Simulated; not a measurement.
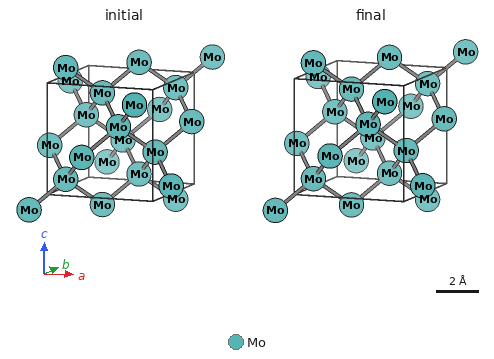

The structure of solid Mo (a generated structure, set up in Fd-3m) before (left) and after (right) a relaxation, at one scale.

The picture is a ball-and-stick view of the conventional cell (4 times the calculation's cell), seen slightly off an axis. Lengths and directions refer to the drawn axes.

Phase: diamond.

The calculation used DFT, RPBE, plane waves (420 eV) with PAW, scalar-relativistic.

Input
```yaml
crystal:
  lattice:
    - [0.0, 2.7608283082, 2.7608283082]
    - [2.7608283082, 0.0, 2.7608283082]
    - [2.7608283082, 2.7608283082, 0.0]
  atoms:
    - { symbol: Mo, position: [0.125, 0.125, 0.125] }
    - { symbol: Mo, position: [0.875, 0.875, 0.875] }
hamiltonian:
  xc: rpbe
  pseudopotentials:
    kind: paw
    paw:
      Mo: "pseudopotentials/Mo.paw"
basis:
  ecutwfc: 420
  fft_grid_basis: typed
kpoints:
  mp_grid: { grid: [10, 10, 10], shift: [0, 0, 0] }
magnetization:
  spin_polarized: false
scf:
  occupations: { method: fermi_dirac, width: 0.1 }
relax:
  max_steps: 60
  f_tol: 0.01
  cell: {}
```

**What changed between the two?**

No atom moves by more than 0.005 Å relative to the cell. Cell: a = b = c 5.522 → 5.729 Å (+3.8 %). Volume +11.7 %. Among the contacts that change: Mo1–Mo2 2.391 → 2.481 Å. The space group stays Fd-3m (No. 227). The energy falls by 0.192 eV per cell of the calculation in 3 accepted moves (4 points after the start). All forces vanish by symmetry, so only the cell relaxes. The pressure goes from 13.73 to −0.01 GPa. The SCF was repeated once at an unchanged geometry on a basis and grid sized afresh for the cell, which shifted the energy by 1.1 meV per cell of the calculation at most. The run took about 4 core-seconds on a shared host.
